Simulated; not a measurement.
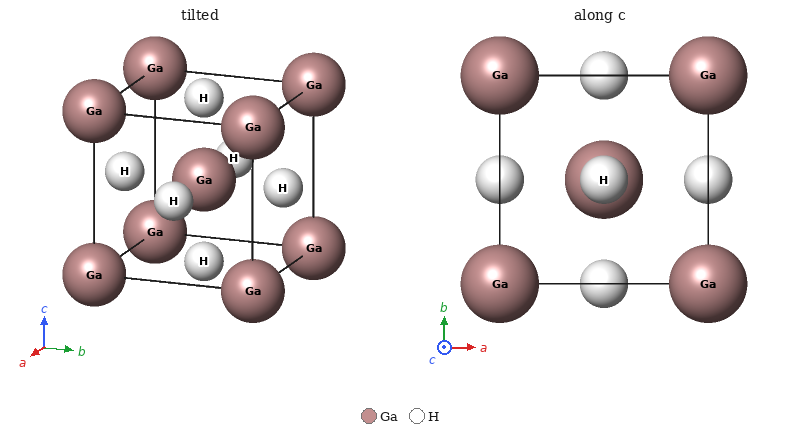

View slightly off an axis and along the c axis, drawn as a spheres-only model. The lines enclose the conventional unit cell; boundary atoms appear with their images. Cell: a = 3.81 Å, b = 3.81 Å, c = 3.81 Å, α = 90.00°, β = 90.00°, γ = 90.00°.

It goes back to a random cell made by a generator, so it need not be a real form of the compound. Earlier steps of the study may have refined or changed the cell and positions. It was run through an electronic-structure code as a DFT input.

### What structure is drawn here?

The formula is Ga$_{2}$H$_{3}$. The lattice is primitive cubic and the space group Pm-3m (No. 221). In the cell are 2 Ga, 3 H, which makes 1 formula unit. About every H there are two Ga in a linear arrangement at about 1.9 Å. Ga takes two kinds of site: 1b with six H in an octahedral arrangement at about 1.9 Å; 1a with no bonds drawn.

All computed values are from the program, DFT PBE, scalar-relativistic, plane waves, PAW. Settings: a basis cut at 420 eV, k-point mesh 10×10×10, Gaussian smearing of 0.1 eV, no spin polarisation.

### What is the band gap, if any?

No gap: in this calculation bands cross the Fermi level.

### State the Bader charges by element.

Ga +0.52 to +0.71 e; H -0.41 e.

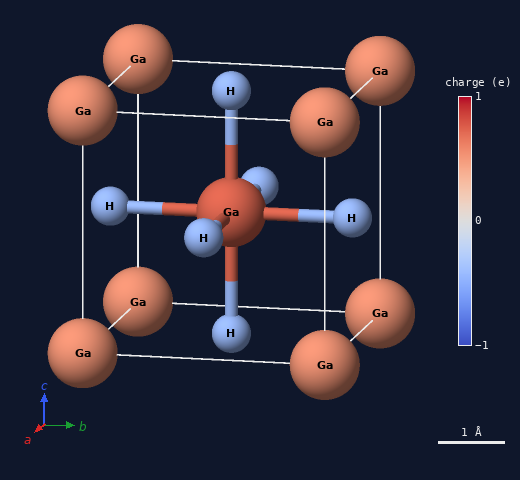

The atoms coloured by those charges. The run's cell of 5 atoms is drawn.

### Is this an equilibrium geometry for the method given?

Yes. All forces vanish to within 0.01 eV/Å. The pressure is 0.0 GPa, close to zero.

Cost: the PBE single point behind this (5 atoms in its input) took 45 s of wall time on one thread of Arm Neoverse V1, with a peak memory of 0.35 GiB. Launch command: `dft run input.yaml --threads 1 --pin off --max-ram 2048MiB --backend cpu --events-out ev --progress --plain --runs-dir out`. The host was shared, and the program was a development build.
